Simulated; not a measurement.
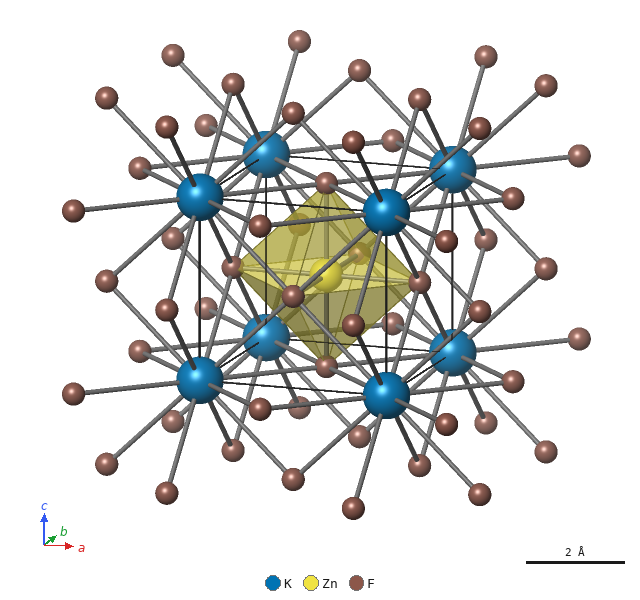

View slightly off an axis, drawn as a polyhedral model. The edges of the conventional unit cell are marked. A few atoms beyond the faces are included.

KZnF₃, space group P4/mmm (No. 123), a = 4.046 Å, b = 4.046 Å, c = 3.844 Å, α = 90.00°, β = 90.00°, γ = 90.00°. The model was built from a structure type filled with these elements by a generator (whether the compound takes this form wasn't checked). The cell was then strained or its atoms displaced on purpose. It was run through an electronic-structure code as a DFT input.

This one geometry was computed with an electronic-structure code (DFT, plane waves, PAW) at three levels of theory: HSE06, r2SCAN and PBE. It was relaxed with r2SCAN and then strained.

**Which level gives the highest pressure at this volume, and what does that say about its equilibrium volume?**

Highest: PBE (10.4 GPa), which points to the largest equilibrium volume. Lowest, with the smallest volume: r2SCAN (5.3 GPa). Levels within 0.5 GPa of each other can't be told apart.

**How does the band gap change with the level of theory?**

PBE: a gap of 3.85 eV, indirect; r2SCAN: a gap of 4.62 eV, indirect; HSE06: a gap of 6.38 eV, indirect.

**Collect the results in a table.**

| level | cutoff (eV) | k-mesh of the run's cell | gap (eV) | pressure (GPa) |
| --- | --- | --- | --- | --- |
| HSE06 | 420 | 4×4×4 | 6.38 | 7.4 |
| r2SCAN | 500 | 6×6×6 | 4.62 | 5.3 |
| PBE | 420 | 6×6×6 | 3.85 | 10.4 |

Gaps are taken on the k-mesh, the band path or extra points of each run.

Wall times with 5 atoms in the input: PBE single point, 1.7 s; r2SCAN single point, 4.2 s; HSE06 single point, 26 s. They ran on 4 threads of Arm Neoverse V1. Launch command: `dft run input.yaml --threads 4 --pin off --max-ram 4608MiB --backend cpu --events-out ev --progress --plain --runs-dir out`. The times give a sense of scale, and aren't a controlled comparison. The hosts were shared, so the times are rough. The program was a development build.
